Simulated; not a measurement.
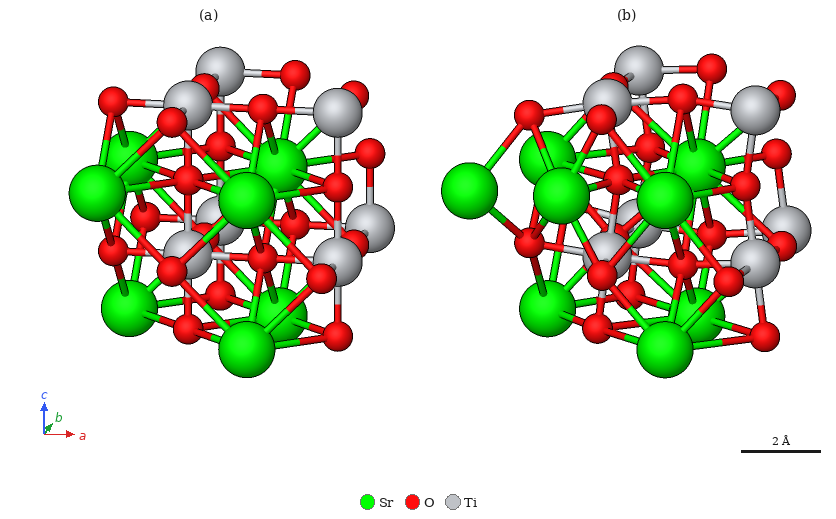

Left: perfect SrTiO3. Right: the same region with a pair of point defects, after relaxing the atoms in a supercell of 40 sites. Style: ball-and-stick. Shown: the atoms within 4.9 Å of one point, slightly off an axis.

Level of theory: DFT, PBEsol, PAW, plane waves. Set-up: plane-wave cutoff 420 eV; k-point mesh 1 × 1 × 1; mesh shifted by (0.25, 0.25, 0.25); no spin polarisation. Fermi-Dirac smearing of 0.01 eV. The axes drawn are those of the host's conventional cell.

Q: Which defect is it?

A: An oxygen atom is replaced by strontium and an extra oxygen atom is put between the host's atoms (an interstitial), the two sites 3.4 Å apart.

The charge state of the cell is 0.

Q: What does the relaxation do around it?

A: In the host the O atom has 2 Ti at 1.95 Å; the Sr atom ends with 8 O at 2.28 to 2.65 Å, 2 Sr at 2.39 to 2.69 Å. The O atom starts at a place that has, in the undisturbed host, about 4 O at 1.94 to 1.95 Å, 2 Sr at 1.95 Å around it and ends with 2 Ti at 1.93 to 1.95 Å. Of the host's atoms, an oxygen atom moves furthest from its site, by 2.55 Å. The Sr atom itself moves about 2.09 Å from where it was put, the exact value depending on how a shift of the host is counted. The O atom itself moves about 1.77 Å from where it was put, the exact value depending on how a shift of the host is counted.

Limits of the set-up: the periodic images lie only 7.8 Å apart, so the values are limited by the cell's size.

Timing: the PBEsol relaxation behind this (41 atoms in its input) took 22 s of wall time on one NVIDIA GB300 GPU, with 8 threads of Arm Neoverse V2. The command was `dft run in.yaml --threads 8 --pin off --max-ram 118750MiB --runs-dir r --events-out ev --progress --plain --backend cuda --devices 0,`. The machine was shared, so the time is rough. The program was a development build.
